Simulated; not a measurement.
Input of the run:

```
crystal:
  lattice:
    - [2.6338784001, 0.0, 0.0]
    - [-1.3169392, 2.2810056049, 0.0]
    - [0.0, 0.0, 32.0]
  atoms:
    - { symbol: C, position: [0.3333333333, 0.6666666667, 0.5071646296] }
    - { symbol: C, position: [0.6666666667, 0.3333333333, 0.4928353704] }
    - { symbol: H, position: [0.3333333333, 0.6666666667, 0.5418178563] }
    - { symbol: H, position: [0.6666666667, 0.3333333333, 0.4581821437] }
  periodic: [true, true, false]
basis:
  ecutwfc: 420
kpoints:
  mp_grid: { grid: [12, 12, 1] }
  band_path:
    path:
      - [0, 0, 0]
      - [0.5, 0, 0]
      - [0.333333333333, 0.333333333333, 0]
      - [0, 0, 0]
    npoints: 8
hamiltonian:
  xc: pbe
  dispersion: d3bj
scf:
  occupations: { method: gaussian, width: 0.02 }
output:
  forces: true
  stress: true
  eigenvalues: true
relax:
  adjacent_minimum: "off"
  f_tol: 0.01
  max_steps: 40
```

Predict the main features of the band structure. The path is Γ–M–K–Γ.

The material is gapped. The gap along this path is 3.95 eV and direct: both edges lie at Γ. Two bands meet at the valence-band top at Γ: it is doubly degenerate (spin aside).

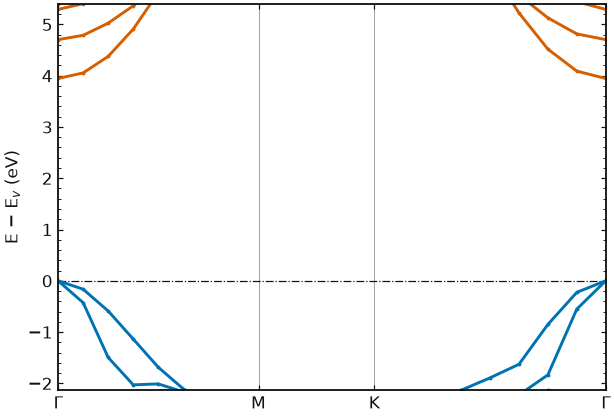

Band structure. Energies are counted from the top of the valence band.

Simulated data, not a measurement (program: the program).

Run time: the PBE+D3(BJ) relaxation behind this (4 atoms in its input) took 5.3 s (wall time) on one thread (processor not recorded). The program was a development build.
